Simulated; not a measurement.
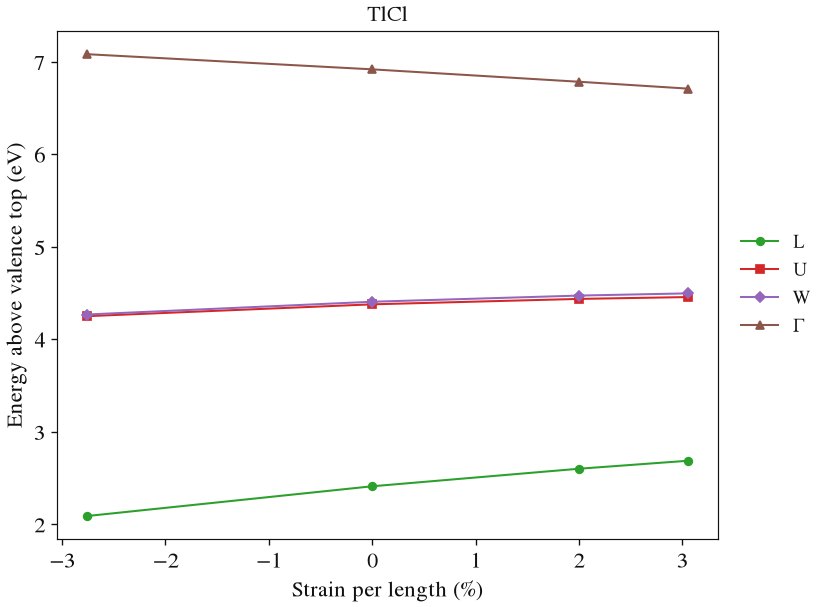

Lowest conduction level at each named k point, counted from the valence-band top at L. The names follow the standardised cell of this lattice; in reduced coordinates of the cell that was run, L is (0.5, 0.5, 0.5), U is (0.625, 0.25, 0.625) and W is (0.5, 0.25, 0.75).

System: rocksalt TlCl, space group Fm-3m, 2 atoms in the primitive cell, relaxed with r2SCAN; unstrained, cubic a = 6.433 Å. All lengths are scaled by the strain listed; symmetry fixes the atoms. Points keep the names and reduced coordinates of the unstrained primitive cell. PBE, built-in PAW set, no spin polarisation, no spin-orbit coupling, 8×8×8 k mesh, 420 eV cutoff.

**How does each level move from −2.76 % to +3.05 %?**

L rises by 0.59 eV, U rises by 0.20 eV, W rises by 0.22 eV and Γ falls by 0.37 eV.

**How fast do the levels move with strain?**

Straight lines through the points have slopes of +103 at L, +36 at U, +40 at W and −64 at Γ (meV for each 1 % of strain).

**Which of these conduction levels is lowest, and does that change?**

The lowest is the one at L, over the whole range, so among these points the gap stays direct.

The values:
```
 strain  L (eV)  U (eV)  W (eV)  Γ (eV)
−2.76 %    2.09    4.25    4.27    7.08
    0 %    2.41    4.38    4.40    6.92
   +2 %    2.60    4.43    4.47    6.78
+3.05 %    2.68    4.45    4.49    6.71
```

Spin-orbit coupling is left out, which matters for Tl. The usual form of TlCl is CsCl-type.

Timing: 4 timed runs behind this (PBE single point; inputs of 2 atoms) took 0.66 to 6 s of wall time each, on 2 to 4 threads (processor not recorded). Launch command of the longest: `dft run input.yaml --threads 2 --pin off --max-ram 2211MiB --backend cpu --events-out ev --progress --plain --runs-dir out`. The program was a development build.
